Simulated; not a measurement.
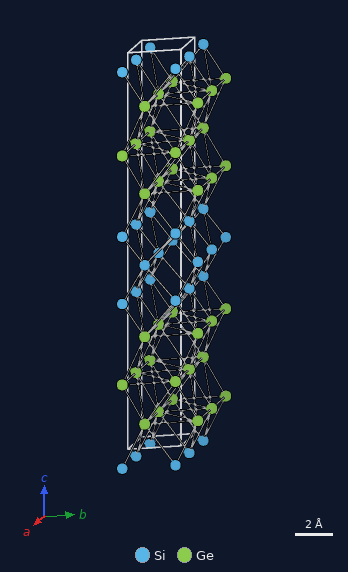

Starting structure of a crystal of Si2Ge3 (a generated structure, set up in P-6m2). The picture is a ball-and-stick view of the cell of the calculation, repeated 3 × 2 × 1 with one cell outlined, seen slightly off an axis.

Theory: DFT PBE, scalar-relativistic, plane waves, PAW.

Input
```yaml
crystal:
  lattice:
    - [3.0124584294, 0.0, 0.0]
    - [-1.5062292147, 2.6088655277, 0.0]
    - [0.0, 0.0, 22.2626458278]
  atoms:
    - { symbol: Si, position: [0.3333333333, 0.6666666667, 0.5] }
    - { symbol: Si, position: [0.6666666667, 0.3333333333, 0.0] }
    - { symbol: Si, position: [0.6666666667, 0.3333333333, 0.4151773603] }
    - { symbol: Si, position: [0.6666666667, 0.3333333333, 0.5848226397] }
    - { symbol: Ge, position: [0.3333333333, 0.6666666667, 0.9007672033] }
    - { symbol: Ge, position: [0.3333333333, 0.6666666667, 0.0992327967] }
    - { symbol: Ge, position: [0.3333333333, 0.6666666667, 0.3196591786] }
    - { symbol: Ge, position: [0.3333333333, 0.6666666667, 0.6803408214] }
    - { symbol: Ge, position: [0.6666666667, 0.3333333333, 0.2112238343] }
    - { symbol: Ge, position: [0.6666666667, 0.3333333333, 0.7887761657] }
basis:
  ecutwfc: 420
kpoints:
  mp_grid: { grid: [12, 12, 2] }
hamiltonian:
  xc: pbe
scf:
  occupations: { method: gaussian, width: 0.1 }
output:
  forces: true
  stress: true
  eigenvalues: true
  write_density: true
  write_potential: true
  elf: true
  volumetric_format: npy
relax:
  adjacent_minimum: "off"
  f_tol: 0.01
  max_steps: 80
  cell: { stress_tol: 0.05 }
```

Launched with:
```bash
dft run input.yaml --threads 1 --pin off --max-ram 2560MiB --backend cpu --events-out ev --progress --plain --runs-dir out
```

### What does the optimiser find from here?

The energy falls by 99.5 meV per cell of the calculation in 5 accepted moves (8 points after the start). The largest force component goes from 0.2 to 0.0011 eV/Å. Pressure: 0.89 GPa at the start and −0.01 GPa at the end. The line search rejected the trial step at point 4 of the run, counted from 0. The SCF was repeated twice at an unchanged geometry on a basis and grid sized afresh for the cell, which shifted the energy by 0.5 meV per cell of the calculation at most. The largest moves relative to the cell, 0.097 Å, are those of Ge9 and Ge10. Ge10 goes along +c. Largest moves by element: Ge 0.097 Å, Si 0.018 Å. The drawn cell changes as follows: a = b 3.012 → 2.970 Å (−1.4 %), c 22.263 → 23.063 Å (+3.6 %); the volume changes by +0.7 %. Near-neighbour distances that change, for instance: Ge7–Ge9 2.975 → 3.061 Å, Si3–Ge7 2.747 → 2.827 Å, Si1–Si3 2.567 → 2.615 Å, Ge10–Ge10 3.012 → 2.970 Å. Bond angles that change, for instance: Si1–Si3–Ge7 98.1° → 101.7°, Si3–Si1–Si4 94.7° → 98.1°, Ge7–Si3–Ge7 66.5° → 63.4°. The space group stays P-6m2 (No. 187).

Final geometry:

```
Si Ge
1.0
     2.96957    0.00000    0.00000
    -1.48479    2.57172    0.00000
     0.00000    0.00000   23.06297
Si Ge
4 6
Cartesian
  0.0000 1.7145 11.5315
  1.4848 0.8572 23.0630
  1.4848 0.8572 9.5568
  1.4848 0.8572 13.5062
  0.0000 1.7145 20.8224
  0.0000 1.7145 2.2405
  0.0000 1.7145 7.3095
  0.0000 1.7145 15.7534
  1.4848 0.8572 4.7742
  1.4848 0.8572 18.2887
```

The end point in the same view:

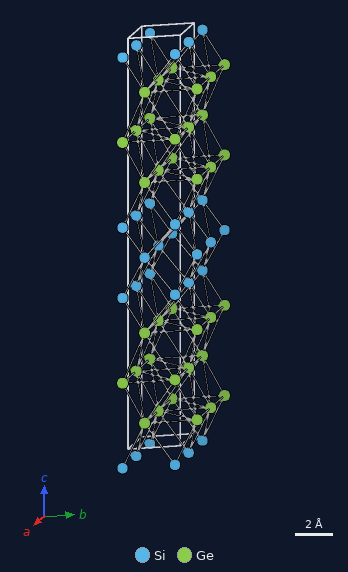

Run time: the PBE cell relaxation behind this (10 atoms in its input) needed 6.9 min of wall time on one thread of Intel Xeon at 2.7 GHz, with a peak memory of 0.62 GiB. The host was shared, and the program was a development build.
